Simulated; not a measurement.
K2NbO3

The calculation's input:

```
crystal:
  lattice:
    - [5.97091493, 0.0, 0.0]
    - [-2.98545747, 5.17096401, 0.0]
    - [0.0, 0.0, 3.89450621]
  atoms:
    - { symbol: K, position: [0.66666667, 0.33333333, 0.0] }
    - { symbol: K, position: [0.33333333, 0.66666667, 0.0] }
    - { symbol: Nb, position: [0.0, 0.0, 0.0], spin: 3.19 }
    - { symbol: O, position: [0.5, 0.5, 0.5], spin: 0.38 }
    - { symbol: O, position: [0.5, 0.0, 0.5], spin: 0.38 }
    - { symbol: O, position: [0.0, 0.5, 0.5], spin: 0.38 }
basis:
  ecutwfc: 420
kpoints:
  mp_grid: { grid: [6, 6, 10] }
hamiltonian:
  xc: pbe
scf:
  occupations: { method: gaussian, width: 0.1 }
output:
  forces: true
  stress: true
  eigenvalues: true
  populations: true
  write_density: true
  write_potential: true
  elf: true
  volumetric_format: npy
magnetization:
  spin_polarized: true
relax:
  adjacent_minimum: "off"
  f_tol: 0.01
  max_steps: 80
  cell: { stress_tol: 0.05 }
```

Run with:

```sh
dft run input.yaml --threads 1 --pin off --max-ram 2560MiB --backend cpu --events-out ev --progress --plain --runs-dir out
```

Below, planes, directions and counts refer to the conventional cell (a = 6.02 Å, b = 6.02 Å, c = 3.68 Å, α = 90.00°, β = 90.00°, γ = 120.00°).

The fields are those of the run's last geometry, not of the input's.

Space group P6/mmm; a structure generated by program, which may or may not match a known phase; spin-polarised.

These are results of an electronic-structure code, DFT PBE, scalar-relativistic, plane waves, PAW, not measurements.

In a PAW calculation such maps are meaningful between the atoms, not at the nuclei.

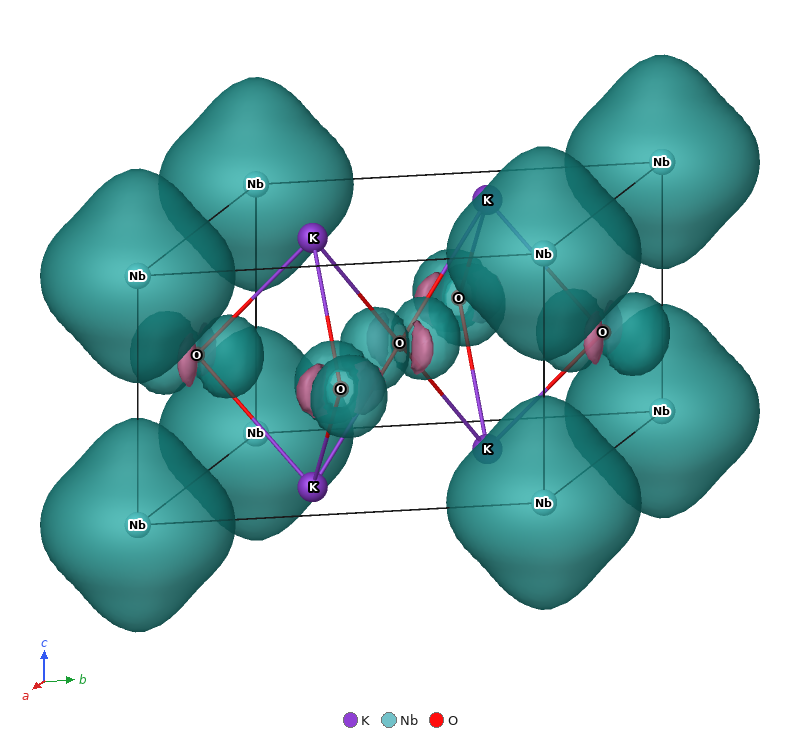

Figure 1. Isosurfaces of the spin density at +0.08 (teal) and −0.08 e/Å³ (pink), seen slightly off an axis. Sticks mark near contacts.

Q: Which atoms carry the moments, and with what signs?

A: The largest spin moments sit on Nb: +2.8 μB in one cell of 6 atoms, with smaller moments on other sites: O (up to +0.44 μB): parallel main moments (a ferromagnetic arrangement) in this solution. The cell of the calculation (6 atoms) carries 4.8 μB of net spin moment.

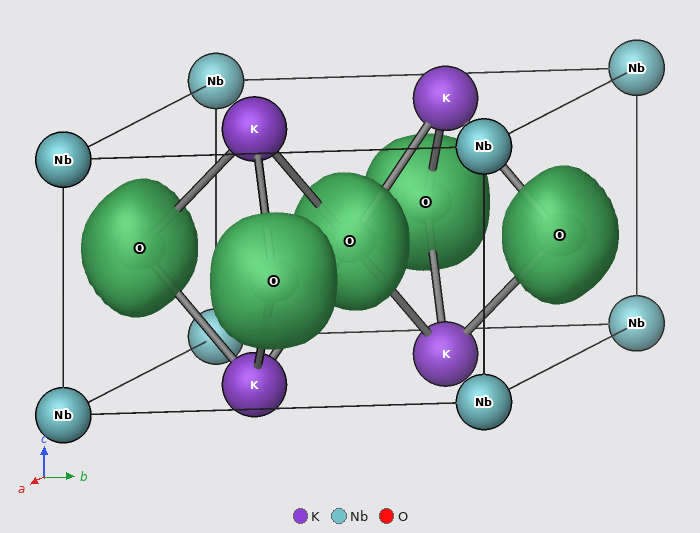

Figure 2. Isosurface of the ELF at 0.7 (green), seen slightly off an axis. Only the valence region is drawn (cores and ρ < 0.01 e/Å³ removed). Sticks mark near contacts.

Q: Identify the bonds, lone pairs and shells in this picture.

A: The ELF exceeds this value in three regions wrapped around O (the valence shell of each), counted in one cell of 6 atoms. Regions shared between cells count once.


K–O (2.53 Å): the ELF is about 0.05 at the midpoint: no localised pair shows between them. K–Nb (3.47 Å): the ELF is about 0.05 at the midpoint; no shared electron pair shows on this line.

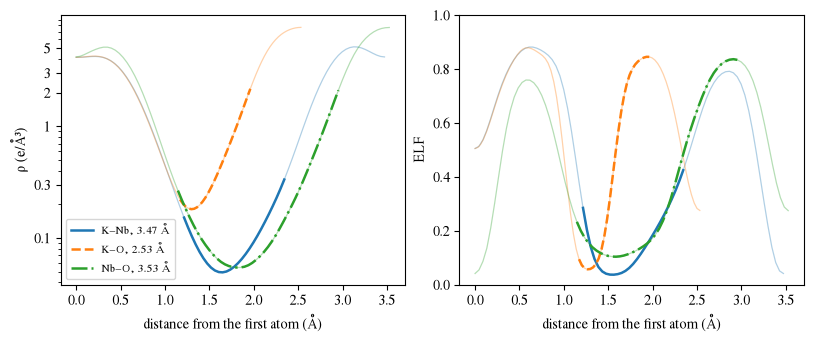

Figure 3. Valence charge density (pseudo) and ELF along straight lines between neighbouring atoms. Thin, pale parts lie inside the atomic spheres.

Q: Compare the contacts.

A: K–Nb (3.47 Å): ρ at the midpoint is about 0.05 e/Å³; the ELF is about 0.05 at the midpoint: no localised pair shows between them.
K–O (2.53 Å): ρ at the midpoint is about 0.18 e/Å³; the ELF is about 0.05 at the midpoint: no localised pair shows between them.
Nb–O (3.53 Å): the density is about 0.05 e/Å³ at the midpoint; the ELF is about 0.10 at the midpoint: no localised pair shows between them.

Q: Metal or insulator at this level of theory?

A: It has no gap at the Fermi level in this calculation; for some compounds with open d or f shells that is a failure of the functional, or of the magnetic order tried, and not a property.

Run time: the PBE cell relaxation behind this (6 atoms in its input) took 5.9 min (wall time) on one thread of AMD EPYC (Zen 3), with a peak memory of 0.6 GiB. The host was shared, so the time is rough. The program was a development build.
